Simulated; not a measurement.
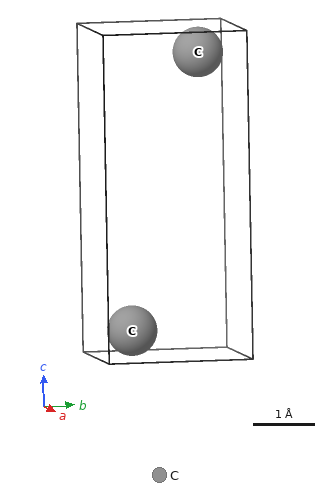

Fig. 1: The structure as given in the input (ball-and-stick view of the cell of the calculation, seen slightly off an axis). Near neighbours in the crystal (not all of them lie inside the picture): C has 4 C at 1.51 to 1.65 Å.

C: geometry relaxation

- system: C (2 atoms in the cell)
- method: DFT PBE, scalar-relativistic, plane waves, PAW, no spin polarisation

The structure was made by a generator, so it may or may not be a known phase.

**The program's output**
```
Engine: dft, aarch64-unknown-linux-gnu
Pseudopotentials: kind: paw
Pseudopotential: C, paw, valence charge 4, recommended cutoff 420 eV (normal), C.paw
Functional definition: PBE
  parameter kappa = 0.804
  parameter beta = 0.06672455060314922
  exchange = pbe_x(kappa = kappa, mu = beta*pi^2/3)
  correlation = pbe_c(beta = beta)
Crystal: 2 atoms, lattice volume = 22.091 Å³
Basis set: ecut = 420 eV, 421 PW (Γ), exchange–correlation on 24×36×80 points (8 copies of the dense FFT grid, shifted against one another)
Bands: 8, of which v1, the nominal top of the filled ones, is band 4 counted from 1 (3 counted from 0)
Symmetry: 4 space group operations
Space group: P21/m (ITA 11), of the structure as read, at distance tolerance 2.8e-5 Å
k-points: 720 of 2464
Non-local potential: C, projectors of the file, l = 0: 2, l = 1: 2, l = 2: 1
PAW form: soft (Blöchl's): semilocal exchange-correlation on the pseudo side does not see the compensation charge
PAW one-centre angular grid: C, 110 points (default); XC on 64 Gauss nodes
Initial density: superposition of atomic densities (neutral atoms: chi_scale 0, normalization atom), corrected by the library's trained network
Initial wavefunctions: pseudopotential atomic-orbital guess
Functional: x = pbe(κ = 0.804, μ = 0.2195149727645171), c = pbe(β = 0.06672455060314922)
SCF iter   1: F=—  HF=-498.342628 eV  |F-HF|=—  |Δ(HF+E_count)|=         —  Δρ=2.02e-2  dr2=4.20e-2  ethr=1.77e-3  ⟨swp⟩=6.3  Hψ=44210  notcnv=0
preconditioner: auto → none  [insulator: Δε(μ)=0.350 eV  Ē_g=16.537 eV  σ=0.020 eV  W_gap=1.00  n_scr=2 (ndim 8)  ℏωp=22.3 eV  f_vac=0.279  D(μ)=0.00/eV (n_scr^D=0)  ε∞_Penn≈2.8]
SCF iter   2: F=—  HF=-498.332061 eV  |F-HF|=—  |Δ(HF+E_count)|=   1.06e-2  Δρ=8.72e-3  dr2=7.01e-3  ethr=5.25e-4  ⟨swp⟩=2.0  Hψ=13744  notcnv=0
SCF iter   3: F=—  HF=-498.330733 eV  |F-HF|=—  |Δ(HF+E_count)|=   1.33e-3  Δρ=9.30e-4  dr2=2.54e-4  ethr=8.76e-5  ⟨swp⟩=3.2  Hψ=11655  notcnv=0
SCF iter   4: F=—  HF=-498.330660 eV  |F-HF|=—  |Δ(HF+E_count)|=   7.34e-5  Δρ=2.36e-4  dr2=6.27e-6  ethr=3.18e-6  ⟨swp⟩=2.4  Hψ=9756  notcnv=0
SCF iter   5: F=—  HF=-498.330662 eV  |F-HF|=—  |Δ(HF+E_count)|=   2.03e-6  Δρ=2.56e-5  dr2=8.56e-8  ethr=7.83e-8  ⟨swp⟩=2.3  Hψ=8841  notcnv=0
SCF iter   6: F=-498.330662 eV  HF=-498.330662 eV  |F-HF|=5.28e-10  |Δ(HF+E_count)|=   4.31e-8  Δρ=2.29e-6  dr2=5.81e-10  ethr=1.07e-9  ⟨swp⟩=7.4  Hψ=38324  notcnv=0
SCF 1 converged in 6 iterations: F = -498.330662 eV  dr2 = 5.81e-10
  greatest PAW one-centre occupation: 0.648 electrons in one spin orbital (limit 2), on the C atom at site 1 (counted from 0), in its partial waves of l = 0
relax step   1: F+E_penalty+E_count = -498.33066194 eV  Δ(F+E_penalty+E_count) = +0.000e0 eV  max|allowed force component| = 6.356e-5 eV/Å  Δτ_max = 0.0000 Å  P = +0.019 GPa  Ω = 22.091 Å³  (6 SCF iters, dr2 threshold 1.00e-7 eV, accepted)
Initial density: handed on by an earlier stage of this run
Initial wavefunctions: pseudopotential atomic-orbital guess (no wavefunctions were taken with the density)
iter 1 solved again at ethr=1.37e-7 eV; its pass at ethr=3.10e-3 eV (dr2=1.10e-5 eV) is discarded
SCF iter   1: F=—  HF=-498.330664 eV  |F-HF|=—  |Δ(HF+E_count)|=         —  Δρ=2.41e-6  dr2=6.72e-10  ethr=1.37e-7  ⟨swp⟩=3.7  Hψ=63112  notcnv=0
eigensolver tolerance schedule: the retry pair's looser diagonalisation over-reported the residual by 16351.03 of it (diagonalisation noise at 2.64 of the residual, at the tolerance the schedule requests for it); recorded, not acted on — ethr = c·dr2/N_el stays at c = 1.0e-1
preconditioner: auto → none  [insulator: Δε(μ)=0.318 eV  Ē_g=16.591 eV  σ=0.020 eV  W_gap=1.00  n_scr=2 (ndim 8)  ℏωp=22.3 eV  f_vac=0.274  D(μ)=0.00/eV (n_scr^D=0)  ε∞_Penn≈2.8]
SCF iter   2: F=—  HF=-498.330662 eV  |F-HF|=—  |Δ(HF+E_count)|=   2.17e-6  Δρ=1.13e-6  dr2=1.15e-10  ethr=8.40e-12  ⟨swp⟩=3.4  Hψ=11512  notcnv=0
SCF iter   3: F=—  HF=-498.330662 eV  |F-HF|=—  |Δ(HF+E_count)|=  1.80e-10  Δρ=5.03e-7  dr2=2.10e-11  ethr=1.00e-12  ⟨swp⟩=7.7  Hψ=33021  notcnv=0
SCF iter   4: F=-498.330662 eV  HF=-498.330662 eV  |F-HF|=1.14e-13  |Δ(HF+E_count)|=  5.31e-11  Δρ=5.40e-8  dr2=3.70e-13  ethr=1.00e-12  ⟨swp⟩=6.1  Hψ=22016  notcnv=0
SCF 2 converged in 4 iterations: F = -498.330662 eV  dr2 = 3.70e-13
relax step   2: F+E_penalty+E_count = -498.33066194 eV  Δ(F+E_penalty+E_count) = -1.505e-10 eV  max|allowed force component| = 7.232e-5 eV/Å  Δτ_max = 0.0000 Å  P = +0.019 GPa  Ω = 22.091 Å³  stress off target by 3.65e-2 GPa  SCF on the basis re-selected at this cell (its energy is not comparable with the rows above)  (4 SCF iters)
```

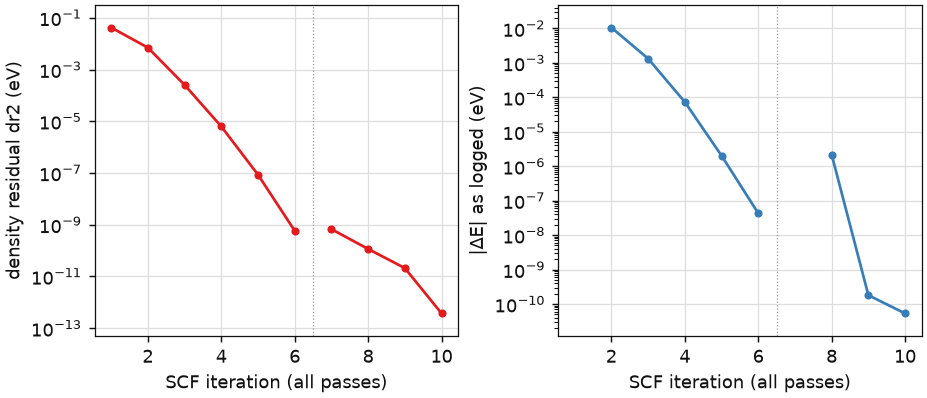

Fig. 2: Convergence of the self-consistent field: density residual dr2 and size of the energy change against the SCF iteration. The dotted lines part the SCF passes of the relaxation: geometry steps, rejected trials and re-solves on a re-selected basis. The passes take 6 and 4 iterations.

```
basis re-selected at this cell: Δ(F+E_penalty+E_count) = -1.505e-10 eV, ΔP = -0.000 GPa vs the last step (what re-selecting the basis moved, of the pressure what is left beyond the Pulay correction that the steps carried, after the strain that the cell walked since its last selection, with what the two solves' SCF thresholds leave and, on support functions, any second-order correction that the steps lacked; it is no measure of the basis error at this ecutwfc). This SCF's stress stands 3.65e-2 GPa from its target on what of the cell is left free (relax.cell.stress_tol is 5.00e-2 GPa) and its largest allowed force component is 7.23e-5 eV/Å (relax.f_tol is 1.00e-2 eV/Å): within both
SCF converged after 4 iterations
Free energy (F): -498.330662 eV
Harris-Foulkes:  -498.330662 eV  (|F-HF|=1.14e-13)
Internal energy: -498.330662 eV  (E = F + TS)
E sigma→0 (E₀):  -498.330662 eV
Fermi energy:    4.524627 eV
--- Per-component energies (eV) ---
  E_band       = -32.885930
  E_kinetic    = 179.084425
  E_local      = -587.408481  (includes V_loc(G=0)·N_el)
  E_nonlocal   = 53.697967
  E_hartree    = 226.231705
  E_xc         = -95.383808
  E_vxc        = -118.168067  (∫ρ·V_xc dr)
  E_paw        = -197.841600  (= ΣΔE_a)
  E_vpaw       = -12.555205  (= ΣTr[D̂ρ^β])
  E_aug_tail   = 0.000013  (compensation charges beyond the density's cutoff)
  E_ewald      = -76.710883
  E_smearing   = -0.000000  (= −TS)
  E_closure    = 0.000000  (closes the sum)
  Σ components = -498.330662   (vs F -498.330662, Δ=0.00e0)
--- Forces (eV/Å), atoms counted from 1 ---
  atom   1  C      0.00001030     0.00000000    -0.00007232
  atom   2  C     -0.00001030    -0.00000000     0.00007232
  max |Σ_I F_I| component: 1.69e-21 eV/Å
--- Stress (GPa, compression-positive) ---
        0.002346       0.000000      -0.000089
        0.000000       0.016951      -0.000000
       -0.000089      -0.000000       0.036492
  P = ⅓ Tr σ = 0.0186 GPa (0.186 kbar)
--- Band table (eV; the first three rows and the last of 720) ---
  k-point 0: bands = ["-16.8815", "-5.8450", "-1.7228", "1.2079", "8.2063", "10.7466", "12.5254", "16.5118"]
  k-point 1: bands = ["-16.8811", "-5.8584", "-1.7227", "1.2732", "8.1828", "10.5588", "12.5227", "16.6622"]
  k-point 2: bands = ["-16.8802", "-5.8899", "-1.7221", "1.4368", "8.1126", "10.1546", "12.5176", "16.9696"]
  k-point 719: bands = ["-2.7930", "-2.7930", "-2.1199", "-2.1199", "7.7109", "7.7109", "18.1884", "18.1884"]
--- Relaxed structure (1 steps of the walk, 1 accepted, 1 SCFs on fresh bases) ---
  F+E_penalty+E_count = -498.33066194 eV   max|allowed force component| = 7.232e-5 eV/Å   (the final SCF, on the basis selected at the relaxed cell)
  cell:  # Å, volume = 22.0911 Å³
    - [1.6502363283, 0.0, -0.000524167]
    - [0.0, 2.4644321797, 0.0]
    - [-0.3918376049, 0.0, 5.4320602257]
  atoms:
    - { symbol: C, position: [0.5191721381, 0.25, 0.0803912725] }
    - { symbol: C, position: [0.48082786189999993, 0.7500000000000001, 0.9196087275] }
```

**Trajectory as extended XYZ (Å, eV, eV/Å), 2 frames, from step=1 to step=2**
```
2
Lattice="1.6502 0.0000 -0.0005 0.0000 2.4644 0.0000 -0.3918 0.0000 5.4321" Properties=species:S:1:pos:R:3:forces:R:3 step=1 energy=-498.33066 pressure_GPa=0.02
C     0.8253    0.6161    0.4364    0.0000   0.0000  -0.0001
C     0.4331    1.8483    4.9951    0.0000   0.0000   0.0001
2
Lattice="1.6502 0.0000 -0.0005 0.0000 2.4644 0.0000 -0.3918 0.0000 5.4321" Properties=species:S:1:pos:R:3:forces:R:3 step=2 energy=-498.33066 pressure_GPa=0.02
C     0.8253    0.6161    0.4364    0.0000   0.0000  -0.0001
C     0.4331    1.8483    4.9951    0.0000   0.0000   0.0001
```

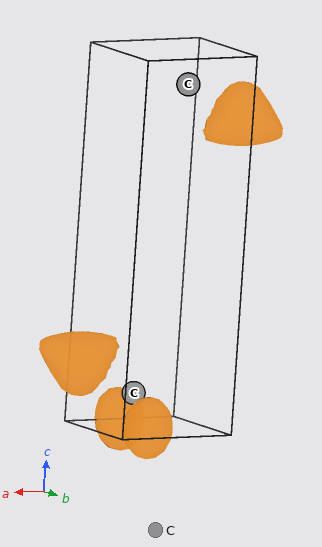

Fig. 3: Isosurface of the electron localisation function at 0.8 (orange), seen at an oblique angle. Only the valence region is drawn (cores and ρ < 0.01 e/Å³ removed). Sticks mark near contacts. The outline is the cell set on symmetry axes. The ELF exceeds this value in four regions between bonded C–C atoms (shared pairs), counted in one cell of 2 atoms.  Values along some short contacts: C–C (1.65 Å): the ELF peaks at about 0.80 between the atoms (a shared electron pair). The fields are those of the smooth PAW valence density.

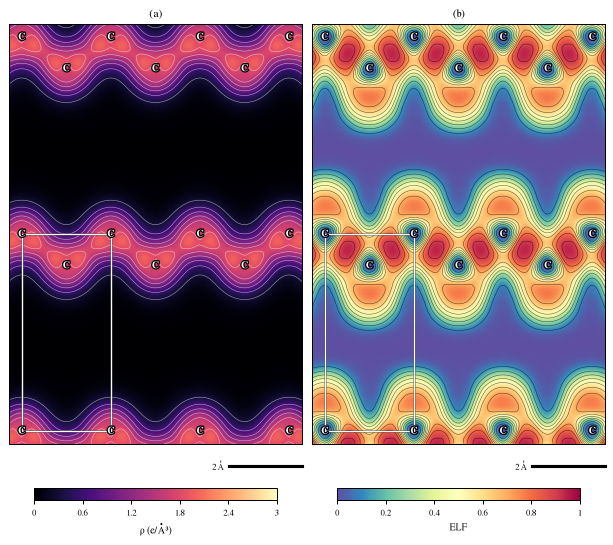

Fig. 4: (a) valence electron density; (b) ELF on the (100) plane of the conventional cell. The plane passes through C nuclei. C–C (1.51 Å): ρ is about 1.8 e/Å³ halfway; the ELF peaks at about 0.95 between the atoms (localised, shared-pair bonding). Away from the nuclei the density in this plane falls to 0.003 e/Å³ at its lowest.

The run was set up as follows.

**Input file**
```yaml
crystal:
  lattice:
    - [1.6502363283, 0.0, -0.000524167]
    - [0.0, 2.4644321797, 0.0]
    - [-0.3918376049, 0.0, 5.4320602257]
  atoms:
    - { symbol: C, position: [0.5191721381, 0.25, 0.0803912725] }
    - { symbol: C, position: [0.4808278619, 0.75, 0.9196087275] }
basis:
  ecutwfc: 420
kpoints:
  mp_grid: { grid: [22, 14, 8] }
hamiltonian:
  xc: pbe
scf:
  occupations: { method: gaussian, width: 0.02 }
output:
  forces: true
  stress: true
  eigenvalues: true
  write_density: true
  write_potential: true
  elf: true
  volumetric_format: npy
relax:
  adjacent_minimum: "off"
  f_tol: 0.01
  max_steps: 80
  cell: { stress_tol: 0.05 }
```

Run as:
```bash
dft run input.yaml --threads 1 --pin off --max-ram 2560MiB --backend cpu --events-out ev --progress --plain --runs-dir out
```

**Key numbers**

- outcome: converged
- space group (tolerance 0.01 Å): P2₁/m (11)
- electrons treated: 8
- free energy: −498.3307 eV
- Fermi energy: 4.525 eV
- gap on the k-point mesh: 0.32 eV
- pressure: 0.02 GPa
- final volume: 22.09 Å³
- largest force (length of the vector) at the end: under 0.001 eV/Å
- final cell: a = 1.650 Å, b = 2.464 Å, c = 5.446 Å, α = 90.00°, β = 94.14°, γ = 90.00°
- hardware: 1 thread of Arm Neoverse V1, 24 GiB of memory available, shared host
- wall time: 22 s
- peak memory: 0.43 GiB
